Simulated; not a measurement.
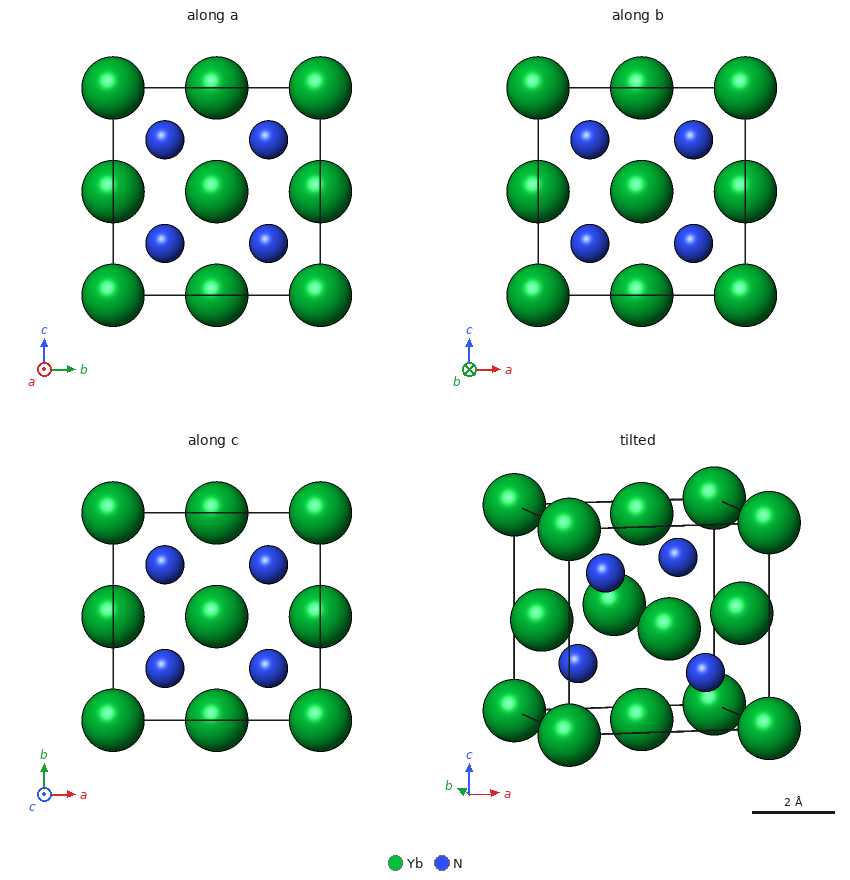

This spheres-only model is shown along the a axis, along the b axis, along the c axis and slightly off an axis. Thin lines show the conventional unit cell, with boundary atoms drawn in all their periodic places.

Lattice parameters: a = 5.0659 Å, b = 5.0659 Å, c = 5.0659 Å, α = 90.000°, β = 90.000°, γ = 90.000°.

Q: From the views, write a CIF in P1 with every atom of the cell.

A:
```cif
data_structure
_symmetry_space_group_name_H-M 'P 1'
_symmetry_Int_Tables_number 1
_cell_length_a 5.0659
_cell_length_b 5.0659
_cell_length_c 5.0659
_cell_angle_alpha 90.000
_cell_angle_beta 90.000
_cell_angle_gamma 90.000
_cell_volume 130.01
loop_
_atom_site_label
_atom_site_type_symbol
_atom_site_fract_x
_atom_site_fract_y
_atom_site_fract_z
_atom_site_occupancy
Yb1 Yb 0.0000 0.0000 0.0000 1
N1 N 0.2500 0.2500 0.7500 1
Yb2 Yb 0.0000 0.5000 0.5000 1
N2 N 0.2500 0.7500 0.2500 1
Yb3 Yb 0.5000 0.0000 0.5000 1
N3 N 0.7500 0.2500 0.2500 1
Yb4 Yb 0.5000 0.5000 0.0000 1
N4 N 0.7500 0.7500 0.7500 1
```

It goes back to a structure type filled with these elements by a generator (whether the compound takes this form wasn't checked). The cell was then strained or its atoms displaced on purpose. It went into a calculation with the program.

At this level of theory the cell isn't at rest (compressed, at 8 GPa), so its distances can differ from those at equilibrium, the more so the softer the solid.

Run time: the PBE+U single point behind this (2 atoms in its input) took 7.1 s (wall time) on 2 threads of Arm Neoverse V2, with a peak memory of 0.38 GiB. Command: `dft run input.yaml --threads 2 --pin off --max-ram 2662MiB --backend cpu --events-out ev --progress --plain --runs-dir out`. The host was shared, and the program was a development build.
